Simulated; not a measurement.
**Zr$_{7}$O$_{16}$: geometry relaxation (part 1 of 2)**

Zr$_{7}$O$_{16}$ (P1, 23 atoms in the cell), computed with DFT PBE, scalar-relativistic, plane waves, PAW, no spin polarisation.

The structure was built on a prototype by a generator; it need not be a known phase. It belongs to a series of runs on one base structure; here: 1 of 8 Zr atoms taken out at random, relaxed further on a centred mesh.

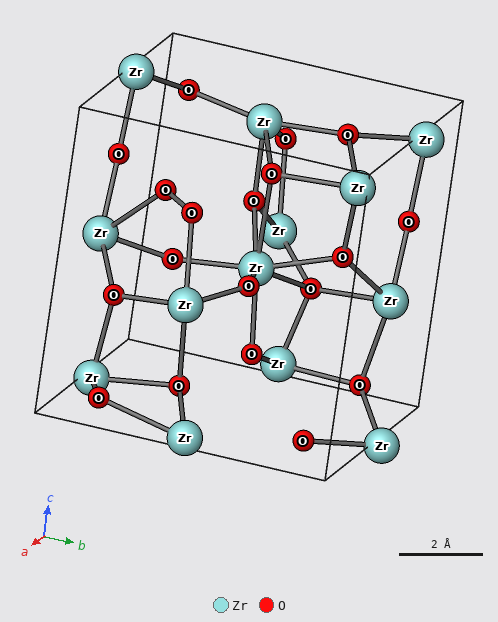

*The input geometry (ball-and-stick view of the cell of the calculation, set on other vectors, seen slightly off an axis).*

The input:
```yaml
crystal:
  lattice:
    - [0.1135163951, 5.4831702926, 5.7496286029]
    - [5.4533697889, 0.4115583153, 5.4515866826]
    - [5.4873363381, 5.2190949215, 0.3775917662]
  atoms:
    - { symbol: Zr, position: [0.9628190221, 0.5256339184, 0.5063251701] }
    - { symbol: Zr, position: [0.016583265, 0.5216047044, 0.008811868] }
    - { symbol: Zr, position: [0.050335422, 0.0113296017, 0.0075268499] }
    - { symbol: Zr, position: [0.5623483396, 0.4808723734, 0.5174956763] }
    - { symbol: Zr, position: [0.4830369919, 0.4994182174, 0.9803206168] }
    - { symbol: Zr, position: [0.5260316877, 0.0162177585, 0.5314516787] }
    - { symbol: Zr, position: [0.4704208661, 0.030891677, 0.0301180529] }
    - { symbol: O, position: [0.1333106381, 0.1701508985, 0.068315905] }
    - { symbol: O, position: [0.2087754285, 0.2178071936, 0.591428722] }
    - { symbol: O, position: [0.1428031257, 0.6292888202, 0.1335898444] }
    - { symbol: O, position: [0.0086701255, 0.5793817701, 0.7089301903] }
    - { symbol: O, position: [0.479537448, 0.1517646972, 0.2137607655] }
    - { symbol: O, position: [0.5700375468, 0.148372445, 0.6674305791] }
    - { symbol: O, position: [0.7264425179, 0.4687432679, 0.0627750303] }
    - { symbol: O, position: [0.6083369583, 0.6684994798, 0.6139580721] }
    - { symbol: O, position: [0.5681656407, 0.4141304918, 0.26328964] }
    - { symbol: O, position: [0.3580715125, 0.4338409456, 0.8505779763] }
    - { symbol: O, position: [0.3948268893, 0.7718267283, 0.3251399372] }
    - { symbol: O, position: [0.3931898877, 0.8473716725, 0.9008948781] }
    - { symbol: O, position: [0.873740123, 0.4150103941, 0.3670410276] }
    - { symbol: O, position: [0.8176019942, 0.2658951778, 0.8458029432] }
    - { symbol: O, position: [0.854573159, 0.9088682518, 0.3332620258] }
    - { symbol: O, position: [0.7850570428, 0.82896827, 0.9831341301] }
  symmetry: { detect: false }
basis:
  ecutwfc: 420
kpoints:
  mp_grid: { grid: [3, 4, 4] }
hamiltonian:
  xc: pbe
scf:
  occupations: { method: gaussian, width: 0.1 }
  lower_state_search: "off"
output:
  forces: true
  stress: true
  eigenvalues: true
relax:
  adjacent_minimum: "off"
  f_tol: 0.04
  max_steps: 25
  cell: { stress_tol: 0.3 }
```

Run as:
```bash
dft run input.yaml --threads 4 --pin off --max-ram 9216MiB --backend cpu --events-out ev --progress --plain --runs-dir out
```

The program's output:
```
Engine: dft, x86_64-unknown-linux-gnu
Pseudopotentials: kind: paw
Pseudopotential: Zr, paw, valence charge 12, recommended cutoff 420 eV (normal), Zr.paw
Pseudopotential: O, paw, valence charge 6, recommended cutoff 420 eV (normal), O.paw
Functional definition: PBE
  parameter kappa = 0.804
  parameter beta = 0.06672455060314922
  exchange = pbe_x(kappa = kappa, mu = beta*pi^2/3)
  correlation = pbe_c(beta = beta)
Crystal: 23 atoms, lattice volume = 300.184 Å³
Basis set: ecut = 420 eV, 5879 PW (Γ), exchange–correlation on 108×108×108 points (8 copies of the dense FFT grid, shifted against one another)
Bands: 113, of which v1, the nominal top of the filled ones, is band 90 counted from 1 (89 counted from 0)
Symmetry: 1 space group operations
k-points: 26 of 48 (time reversal used)
Non-local potential: Zr, projectors of the file, l = 0: 3, l = 1: 2, l = 2: 2, l = 3: 2
Non-local potential: O, projectors of the file, l = 0: 2, l = 1: 2, l = 2: 1
PAW form: soft (Blöchl's): semilocal exchange-correlation on the pseudo side does not see the compensation charge
PAW one-centre angular grid: Zr, 590 points (default); XC on 64 Gauss nodes
PAW one-centre angular grid: O, 110 points (default); XC on 64 Gauss nodes
Initial density: superposition of atomic densities (neutral atoms: chi_scale 0, normalization atom), corrected by the library's trained network
Initial wavefunctions: pseudopotential atomic-orbital guess
Functional: x = pbe(κ = 0.804, μ = 0.2195149727645171), c = pbe(β = 0.06672455060314922)
SCF iter   1: F=—  HF=-38393.456846 eV  |F-HF|=—  |Δ(HF+E_count)|=         —  Δρ=3.78e-2  dr2=5.74e0  ethr=1.77e-3  ⟨swp⟩=4.0  Hψ=10681  notcnv=0  defer=395
preconditioner: auto → LDOS  [insulator: Δε(μ)=0.158 eV  Ē_g=16.128 eV  σ=0.100 eV  W_gap=0.73  n_scr=72 (ndim 8)  ℏωp=27.6 eV  f_vac=0.094  D(μ)=2.62/eV (n_scr^D=14)  ε∞_Penn≈3.9  β→1.0]
SCF iter   2: F=—  HF=-38393.449646 eV  |F-HF|=—  |Δ(HF+E_count)|=   7.20e-3  Δρ=3.97e-2  dr2=6.02e0  ethr=1.77e-3  ⟨swp⟩=2.9  Hψ=5263  notcnv=0  defer=407
SCF iter   3: F=—  HF=-38393.051868 eV  |F-HF|=—  |Δ(HF+E_count)|=   3.98e-1  Δρ=2.05e-2  dr2=1.61e0  ethr=1.77e-3  ⟨swp⟩=2.0  Hψ=3550  notcnv=0  defer=402
SCF iter   4: F=—  HF=-38393.008824 eV  |F-HF|=—  |Δ(HF+E_count)|=   4.30e-2  Δρ=6.19e-3  dr2=1.47e-1  ethr=8.92e-4  ⟨swp⟩=2.0  Hψ=2663  notcnv=0  defer=402
SCF iter   5: F=—  HF=-38393.005392 eV  |F-HF|=—  |Δ(HF+E_count)|=   3.43e-3  Δρ=4.62e-3  dr2=7.80e-2  ethr=8.17e-5  ⟨swp⟩=1.1  Hψ=3388  notcnv=0  defer=394
SCF iter   6: F=—  HF=-38393.002059 eV  |F-HF|=—  |Δ(HF+E_count)|=   3.33e-3  Δρ=3.15e-3  dr2=3.47e-2  ethr=4.33e-5  ⟨swp⟩=1.3  Hψ=2940  notcnv=0  defer=394
SCF iter   7: F=—  HF=-38393.002250 eV  |F-HF|=—  |Δ(HF+E_count)|=   1.91e-4  Δρ=1.92e-3  dr2=1.28e-2  ethr=1.93e-5  ⟨swp⟩=2.0  Hψ=2687  notcnv=0  defer=394
SCF iter   8: F=—  HF=-38393.001761 eV  |F-HF|=—  |Δ(HF+E_count)|=   4.89e-4  Δρ=1.23e-3  dr2=5.34e-3  ethr=7.12e-6  ⟨swp⟩=2.2  Hψ=3728  notcnv=0  defer=394
SCF iter   9: F=—  HF=-38393.001662 eV  |F-HF|=—  |Δ(HF+E_count)|=   9.88e-5  Δρ=7.09e-4  dr2=1.79e-3  ethr=2.97e-6  ⟨swp⟩=1.0  Hψ=2536  notcnv=0  defer=394
SCF iter  10: F=—  HF=-38393.001565 eV  |F-HF|=—  |Δ(HF+E_count)|=   9.74e-5  Δρ=4.09e-4  dr2=5.85e-4  ethr=9.92e-7  ⟨swp⟩=2.3  Hψ=3219  notcnv=0  defer=394
SCF iter  11: F=—  HF=-38393.001531 eV  |F-HF|=—  |Δ(HF+E_count)|=   3.45e-5  Δρ=2.30e-4  dr2=1.87e-4  ethr=3.25e-7  ⟨swp⟩=2.1  Hψ=3570  notcnv=0  defer=394
SCF iter  12: F=—  HF=-38393.001519 eV  |F-HF|=—  |Δ(HF+E_count)|=   1.14e-5  Δρ=1.16e-4  dr2=4.59e-5  ethr=1.04e-7  ⟨swp⟩=2.0  Hψ=3656  notcnv=0  defer=394
SCF iter  13: F=—  HF=-38393.001259 eV  |F-HF|=—  |Δ(HF+E_count)|=   2.60e-4  Δρ=7.29e-5  dr2=1.69e-5  ethr=2.55e-8  ⟨swp⟩=2.3  Hψ=4539  notcnv=0  defer=394
SCF iter  14: F=—  HF=-38393.001259 eV  |F-HF|=—  |Δ(HF+E_count)|=   2.39e-7  Δρ=5.24e-5  dr2=8.09e-6  ethr=9.40e-9  ⟨swp⟩=2.8  Hψ=4127  notcnv=0  defer=394
SCF iter  15: F=—  HF=-38393.001258 eV  |F-HF|=—  |Δ(HF+E_count)|=   3.82e-7  Δρ=3.95e-5  dr2=4.35e-6  ethr=4.50e-9  ⟨swp⟩=1.0  Hψ=2537  notcnv=0  defer=394
SCF iter  16: F=—  HF=-38393.001258 eV  |F-HF|=—  |Δ(HF+E_count)|=   2.93e-7  Δρ=2.42e-5  dr2=1.74e-6  ethr=2.42e-9  ⟨swp⟩=2.3  Hψ=3507  notcnv=0  defer=394
SCF iter  17: F=—  HF=-38393.001258 eV  |F-HF|=—  |Δ(HF+E_count)|=   1.12e-7  Δρ=1.39e-5  dr2=6.30e-7  ethr=9.69e-10  ⟨swp⟩=2.5  Hψ=4042  notcnv=0  defer=394
SCF iter  18: F=—  HF=-38393.001258 eV  |F-HF|=—  |Δ(HF+E_count)|=   9.00e-9  Δρ=9.22e-6  dr2=3.19e-7  ethr=3.50e-10  ⟨swp⟩=2.5  Hψ=3949  notcnv=0  defer=394
SCF iter  19: F=—  HF=-38393.001258 eV  |F-HF|=—  |Δ(HF+E_count)|=   1.48e-8  Δρ=5.17e-6  dr2=1.06e-7  ethr=1.77e-10  ⟨swp⟩=2.3  Hψ=3763  notcnv=0  defer=394
SCF iter  20: F=-38393.001258 eV  HF=-38393.001258 eV  |F-HF|=2.30e-8  |Δ(HF+E_count)|=   2.99e-9  Δρ=2.69e-6  dr2=2.87e-8  ethr=5.56e-11  ⟨swp⟩=11.3  Hψ=11418  notcnv=0
SCF 1 converged in 20 iterations: F = -38393.001258 eV  dr2 = 2.87e-8
  greatest PAW one-centre occupation: 0.995 electrons in one spin orbital (limit 2), on the Zr atom at site 3 (counted from 0), in its partial waves of l = 0
relax step   1: F+E_penalty+E_count = -38393.00125791 eV  Δ(F+E_penalty+E_count) = +0.000e0 eV  max|allowed force component| = 3.429e-2 eV/Å  Δτ_max = 0.0000 Å  P = -0.012 GPa  Ω = 300.184 Å³  (20 SCF iters, dr2 threshold 1.00e-7 eV, accepted)
Initial density: handed on by an earlier stage of this run
Initial wavefunctions: pseudopotential atomic-orbital guess (no wavefunctions were taken with the density)
iter 1 solved again at ethr=2.57e-8 eV; its pass at ethr=3.10e-3 eV (dr2=4.62e-5 eV) is discarded
SCF iter   1: F=—  HF=-38393.001519 eV  |F-HF|=—  |Δ(HF+E_count)|=         —  Δρ=3.14e-6  dr2=3.14e-8  ethr=2.57e-8  ⟨swp⟩=4.0  Hψ=20802  notcnv=0
preconditioner: auto → LDOS  [metal: Δε(μ)=0.008 eV  Ē_g=16.145 eV  σ=0.100 eV  W_gap=0.04  n_scr=72 (ndim 8)  ℏωp=27.6 eV  f_vac=0.092  D(μ)=14.75/eV (n_scr^D=134)  β→1.0]
SCF iter   2: F=—  HF=-38393.001258 eV  |F-HF|=—  |Δ(HF+E_count)|=   2.61e-4  Δρ=2.75e-6  dr2=2.37e-8  ethr=1.75e-11  ⟨swp⟩=3.0  Hψ=6862  notcnv=0
SCF iter   3: F=—  HF=-38393.001258 eV  |F-HF|=—  |Δ(HF+E_count)|=  1.31e-10  Δρ=1.80e-6  dr2=1.20e-8  ethr=1.31e-11  ⟨swp⟩=2.0  Hψ=3748  notcnv=0
SCF iter   4: F=-38393.001258 eV  HF=-38393.001258 eV  |F-HF|=5.14e-9  |Δ(HF+E_count)|=  2.62e-10  Δρ=1.37e-6  dr2=6.44e-9  ethr=4.60e-12  ⟨swp⟩=6.7  Hψ=9535  notcnv=0
SCF 2 converged in 4 iterations: F = -38393.001258 eV  dr2 = 6.44e-9
relax step   2: F+E_penalty+E_count = -38393.00125792 eV  Δ(F+E_penalty+E_count) = -1.754e-8 eV  max|allowed force component| = 3.425e-2 eV/Å  Δτ_max = 0.0000 Å  P = -0.012 GPa  Ω = 300.184 Å³  stress off target by 1.42e-1 GPa  SCF on the basis re-selected at this cell (its energy is not comparable with the rows above)  (4 SCF iters)
```

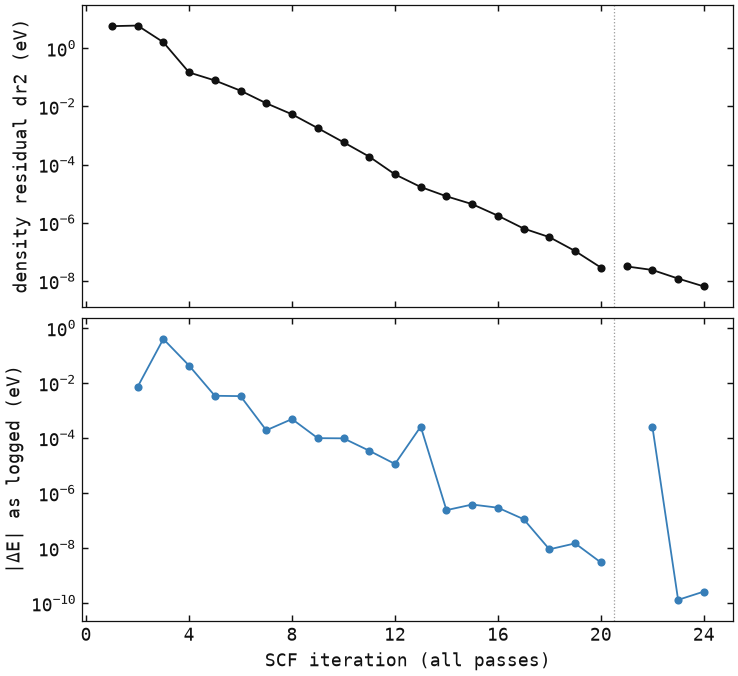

*Convergence of the self-consistent field: density residual dr2 and size of the energy change against the SCF iteration. The dotted lines part the SCF passes of the relaxation: geometry steps, rejected trials and re-solves on a re-selected basis.*

The passes take 20 and 4 iterations.

```
basis re-selected at this cell: Δ(F+E_penalty+E_count) = -1.754e-8 eV, ΔP = -0.000 GPa vs the last step (what re-selecting the basis moved, of the pressure what is left beyond the Pulay correction that the steps carried, after the strain that the cell walked since its last selection, with what the two solves' SCF thresholds leave and, on support functions, any second-order correction that the steps lacked; it is no measure of the basis error at this ecutwfc). This SCF's stress stands 1.42e-1 GPa from its target on what of the cell is left free (relax.cell.stress_tol is 3.00e-1 GPa) and its largest allowed force component is 3.42e-2 eV/Å (relax.f_tol is 4.00e-2 eV/Å): within both
SCF converged after 4 iterations
Free energy (F): -38393.001258 eV
Harris-Foulkes:  -38393.001258 eV  (|F-HF|=5.14e-9)
Internal energy: -38392.927509 eV  (E = F + TS)
E sigma→0 (E₀):  -38392.964383 eV
Entropy (-TS):   -0.073749 eV (-3.206 meV/atom)
Fermi energy:    8.112972 eV
--- Per-component energies (eV) ---
  E_band       = -1047.177572
  E_kinetic    = 5137.372423
  E_local      = -11938.027395  (includes V_loc(G=0)·N_el)
  E_nonlocal   = 1299.346847
  E_hartree    = 4211.878647
  E_xc         = -2319.845060
  E_vxc        = -2852.138175  (∫ρ·V_xc dr)
  E_paw        = -23194.997789  (= ΣΔE_a)
  E_vpaw       = -1117.527161  (= ΣTr[D̂ρ^β])
  E_aug_tail   = 0.039124  (compensation charges beyond the density's cutoff)
  E_ewald      = -11588.694304
  E_smearing   = -0.073749  (= −TS)
  E_closure    = -0.000000  (closes the sum)
  Σ components = -38393.001258   (vs F -38393.001258, Δ=0.00e0)
--- Forces (eV/Å), atoms counted from 1 ---
  atom   1  Zr    -0.01611835    -0.01253063    -0.01503813
  atom   2  Zr    -0.01834482     0.03070654    -0.03424687
  atom   3  Zr     0.01479722    -0.01334060    -0.00813658
  atom   4  Zr     0.01872272    -0.00681836    -0.00512066
  atom   5  Zr     0.00907774     0.00441767     0.00846463
  atom   6  Zr    -0.00461829    -0.01080838     0.01079876
  atom   7  Zr     0.02606366    -0.01249916    -0.00511035
  atom   8  O      0.00546838     0.01955849     0.00318728
  atom   9  O      0.01725234     0.01018381     0.01187223
  atom  10  O      0.00328297     0.00229078    -0.01206362
  atom  11  O     -0.00497885     0.00220003     0.01485041
  atom  12  O      0.00307896    -0.00101786    -0.02679986
  atom  13  O      0.01119435    -0.00587371     0.02570544
  atom  14  O     -0.01798316    -0.00965196     0.02736764
  atom  15  O     -0.00093387     0.00175053     0.00470507
  atom  16  O     -0.01456755    -0.01619851    -0.01460473
  atom  17  O     -0.00232364    -0.00552519     0.00126988
  atom  18  O      0.00319874     0.02124571    -0.00553209
  atom  19  O      0.00348664     0.00383276    -0.00199732
  atom  20  O      0.00148148     0.00785272     0.02115994
  atom  21  O     -0.01302041    -0.00246782    -0.01836772
  atom  22  O     -0.00395900     0.02048934     0.00679865
  atom  23  O     -0.02025082    -0.02780817     0.01083832
  max |Σ_I F_I| component: 1.20e-5 eV/Å
--- Stress (GPa, compression-positive) ---
       -0.041902       0.005229      -0.103768
        0.005229       0.031651       0.036393
       -0.103767       0.036393      -0.024698
  P = ⅓ Tr σ = -0.0116 GPa (-0.116 kbar)
--- Band table (eV; the first three rows and the last of 26) ---
```

Timing: the PBE cell relaxation behind this (23 atoms in its input) needed 82 s of wall time on 4 threads of Intel Xeon Platinum 8259CL (Skylake/Cascade Lake), with a peak memory of 1.5 GiB. The host was shared with other jobs. The program was a development build.
